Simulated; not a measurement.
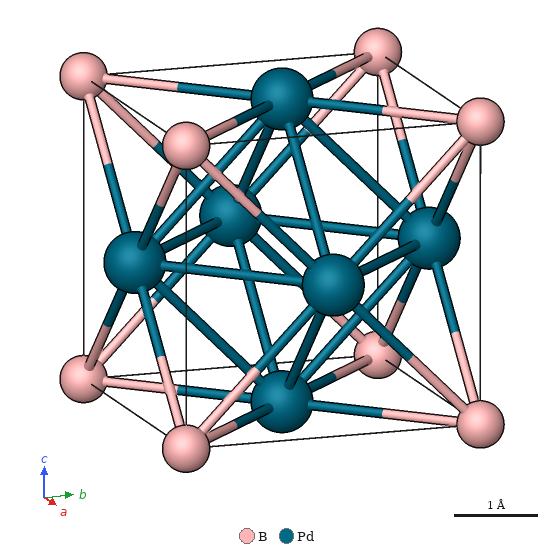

We look at a ball-and-stick model of the crystal slightly off an axis. One conventional unit cell is framed, with atoms on its boundary repeated. Cell: a = 3.77 Å, b = 3.77 Å, c = 3.77 Å, α = 90.00°, β = 90.00°, γ = 90.00°.

Provenance: a structure type filled with these elements by a generator (whether the compound takes this form wasn't checked). Earlier steps of the study may have refined or changed the cell and positions. A calculation with the program used it as input.

> Describe the crystal.

The solid is BPd3. The structure has Pm-3m (No. 221) symmetry and a primitive cubic lattice. This arrangement goes by the name Cu₃Au (L1₂) type. In the cell are 1 B, 3 Pd, which makes 1 formula unit. B is linked to twelve Pd in a cuboctahedral arrangement at about 2.7 Å. Around each Pd lie eight Pd and four B in a cuboctahedral arrangement (about 2.7 Å to Pd, 2.7 Å to B). The bonds build a three-dimensional framework.

The calculation used an electronic-structure code, DFT PBE, scalar-relativistic, plane waves, PAW, with plane-wave cutoff 420 eV, a 12×12×12 k-point grid, Gaussian smearing of 0.1 eV, no spin polarisation.

> Metal or not?

No gap: in this calculation bands cross the Fermi level.

> What does a Bader analysis give?

B +0.05 e; Pd -0.02 e.

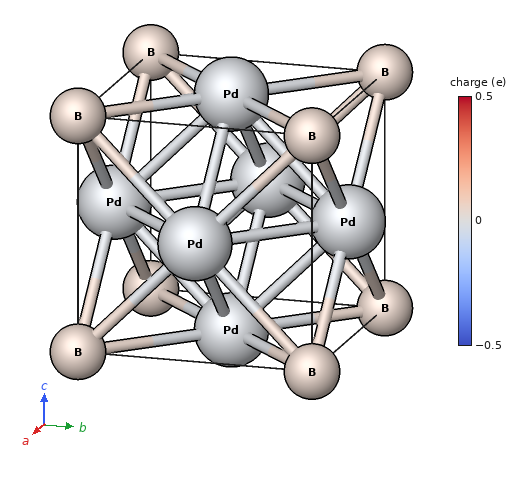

The atoms coloured by those charges. The run's cell of 4 atoms is drawn.

> Do the forces and the stress vanish for this geometry?

Yes. All forces vanish to within 0.01 eV/Å. The pressure is 0.0 GPa, close to zero.

Run time: the PBE single point behind this (4 atoms in its input) took 1.7 min on one thread of Intel Xeon at 2.5 GHz (Skylake/Cascade Lake), with a peak memory of 0.44 GiB. The command was `dft run input.yaml --threads 1 --pin off --max-ram 2560MiB --backend cpu --events-out ev --progress --plain --runs-dir out`. The host was shared with other jobs. The program was a development build.
